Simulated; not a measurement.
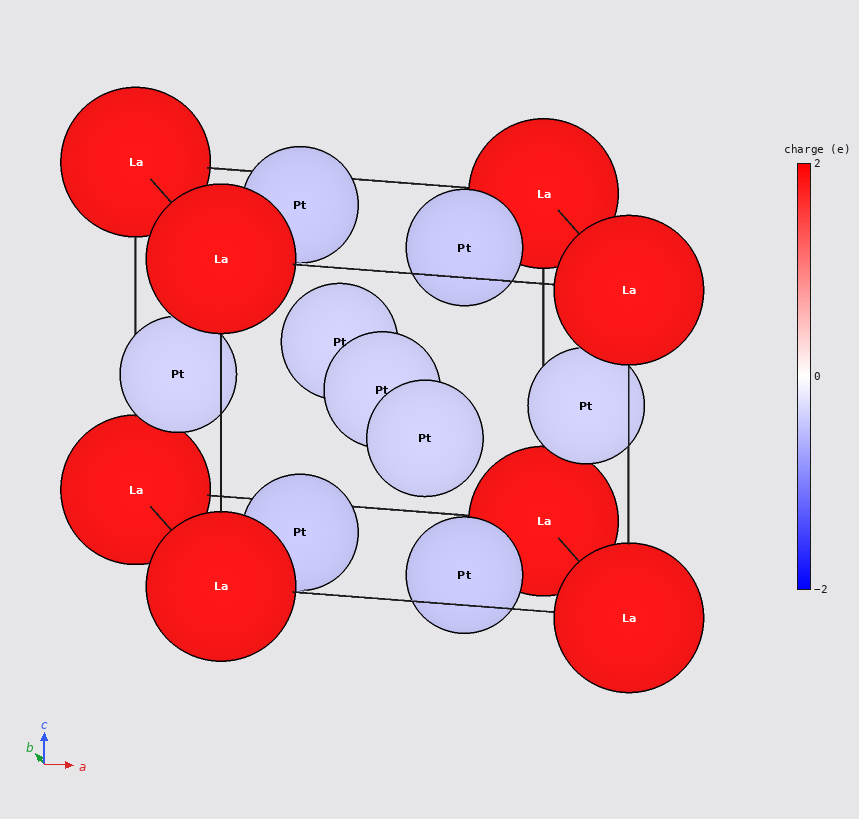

View slightly off an axis, drawn as a spheres-only model. The wireframe shows the simulation cell. The atoms of this LaPt₅ cell are coloured by their Bader charge.

Results below were computed with an electronic-structure code, DFT, PAW plane waves, r2SCAN; the settings were a plane-wave cutoff of 500 eV, a 7×7×8 sampling of the Brillouin zone, Fermi-Dirac smearing of 0.1 eV, no spin polarisation.

### Who donates electrons here and who accepts them?

Most positive: La; most negative: Pt. Charges: about La +1.8 e; Pt -0.4 to -0.3 e.

The structure is a generated cell, made by putting these elements into a known structure type (the compound may or may not exist in this form); no relaxation was done. It was run through an electronic-structure code as a DFT input.

The run behind this (6 atoms in its input) took 1.7 min of wall time on one thread (processor not recorded). The program was a development build.
